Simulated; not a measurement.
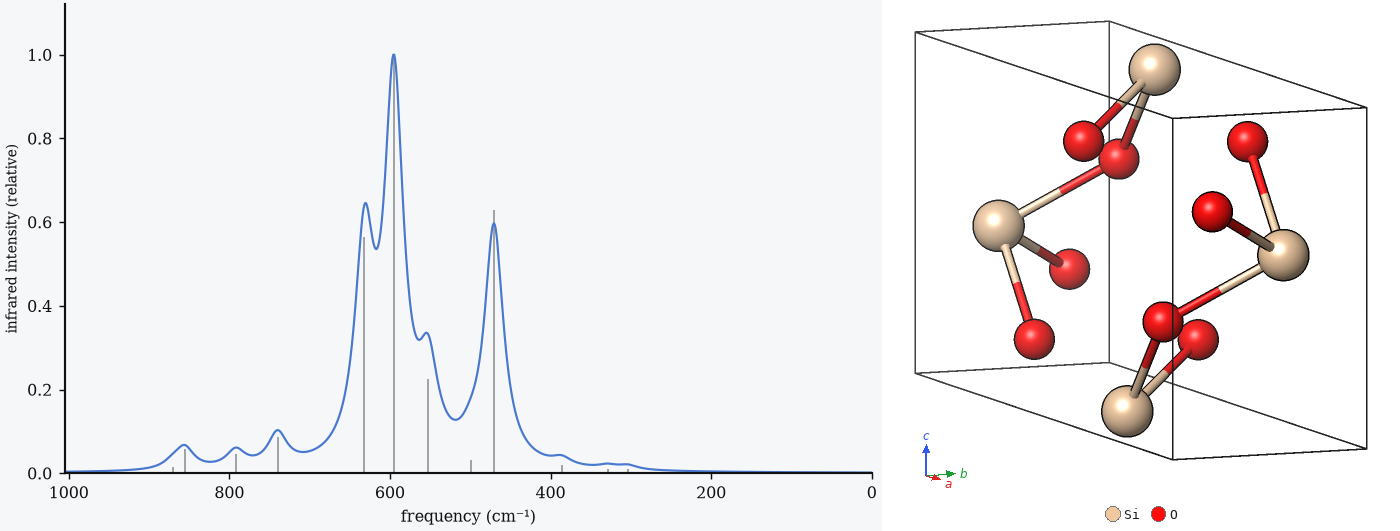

The picture above shows the infrared spectrum of the zone-centre phonons for SiO₂, space group Pnma (No. 62) (cell built by us, not taken from a database). Lines are broadened by Lorentzians of 29 cm⁻¹ full width; the spectrum is scaled to its strongest line. These are zero-field (TO) frequencies; inactive modes don't show. The conventional cell is drawn beside the plot.

Structure:
```cif
data_structure
_symmetry_space_group_name_H-M 'P 1'
_symmetry_Int_Tables_number 1
_cell_length_a 8.7659
_cell_length_b 2.6932
_cell_length_c 4.4254
_cell_angle_alpha 90.000
_cell_angle_beta 90.000
_cell_angle_gamma 90.000
_cell_volume 104.48
loop_
_atom_site_label
_atom_site_type_symbol
_atom_site_fract_x
_atom_site_fract_y
_atom_site_fract_z
_atom_site_occupancy
Si1 Si 0.63538 0.25000 0.04146 1
Si2 Si 0.86462 0.75000 0.54146 1
Si3 Si 0.13538 0.25000 0.45854 1
Si4 Si 0.36462 0.75000 0.95854 1
O1 O 0.77436 0.25000 0.33879 1
O2 O 0.72564 0.75000 0.83879 1
O3 O 0.27436 0.25000 0.16121 1
O4 O 0.22564 0.75000 0.66121 1
O5 O 0.46598 0.25000 0.79009 1
O6 O 0.03402 0.75000 0.29009 1
O7 O 0.96598 0.25000 0.70991 1
O8 O 0.53402 0.75000 0.20991 1
```

Computed with an electronic-structure code: infrared-active and silent optical phonons at the zone centre of an insulator with atoms at rest in the given cell, intensity summed over the level, zero macroscopic field, imaginary frequencies are negative; PAW. Level: PBE, no spin polarisation.

```
    setting   value
wave cutoff  420 eV
     k mesh   4×8×6
occupations   fixed
   pressure   0 GPa
```

Question: Which are the strongest infrared lines?

Answer: The strongest infrared line is at 595.0 cm⁻¹, followed by 470.4 (63 % of it), 631.7 (56 % of it) and 552.2 (23 % of it).

The computed values:

```tsv
frequency (cm⁻¹)	infrared ((D/Å)²/amu)
98.9	0
235.9	0
268.8	0
303.2	1.11
328.6	0.976
354.8	0
359.1	0
373.6	0
386.0	1.98
462.8	0
470.4	62.3
499.4	3.07
520.9	0
526.5	0
528.0	0
529.2	0
532.3	0
552.2	22.4
595.0	99
614.0	0
614.7	0
631.7	55.8
671.9	0
689.5	0
691.9	0
738.5	0
740.0	8.61
743.0	0
792.0	4.6
796.8	0
855.7	5.64
870.5	1.51
964.4	0
```

The PBE phonon run behind this needed 14 min on one thread of Arm Neoverse V1, with a peak memory of 2 GiB. Launch command: `dft run input.yaml --threads 1 --pin off --max-ram 2560MiB --backend cpu --events-out ev --progress --plain --runs-dir out`. The host was shared, so the time is rough. The program was a development build.
